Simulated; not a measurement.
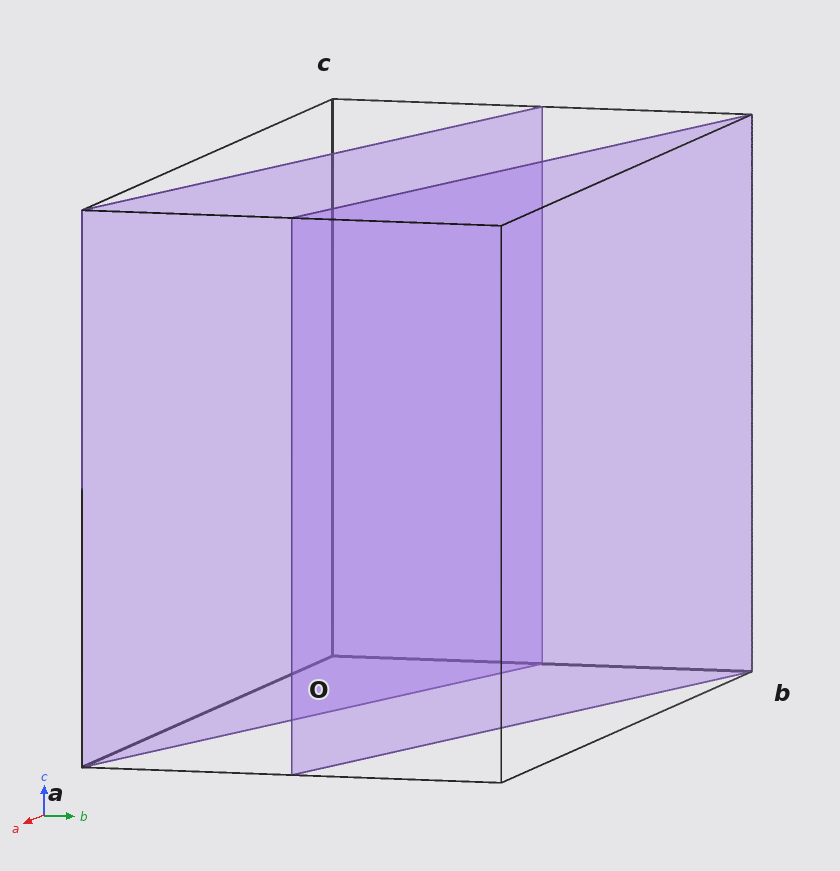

For Cl, the end point of a relaxation with DFT PBE, scalar-relativistic, plane waves, PAW; the starting structure was generated, so it need not be a known form of this composition: every member of one family of equally spaced planes, hx + ky + lz = a whole number, that cuts the unit cell is shaded (one member passes through the origin O, touching the cell only at an edge or corner). All values are computed from the atomic coordinates in the standard setting (tolerance 0.002 Å).

a = 4.470 Å, b = 4.470 Å, c = 6.247 Å, α = 90.00°, β = 90.00°, γ = 120.00°.

Question: Which (hkl) family is drawn?

Answer: (1 2 0), in four indices (1 2 −3 0); the opposite sign names the same planes. The member next to the origin meets the axes a at 1, b at 1/2, c never.

Question: What is the spacing?

Answer: d = 1.463 Å.

Question: The space group is No. 191, P6/mmm. How many reflections hkl are equivalent to this one (itself included), and does it occur?

Answer: 12 reflections are equivalent in the Laue class 6/mmm. The space group allows the reflection.

The PBE cell relaxation behind this (2 atoms in its input) took 21 s of wall time on one thread of Intel Xeon Platinum 8488C (Sapphire Rapids), with a peak memory of 0.46 GiB. The host was shared with other jobs. The program was a development build.
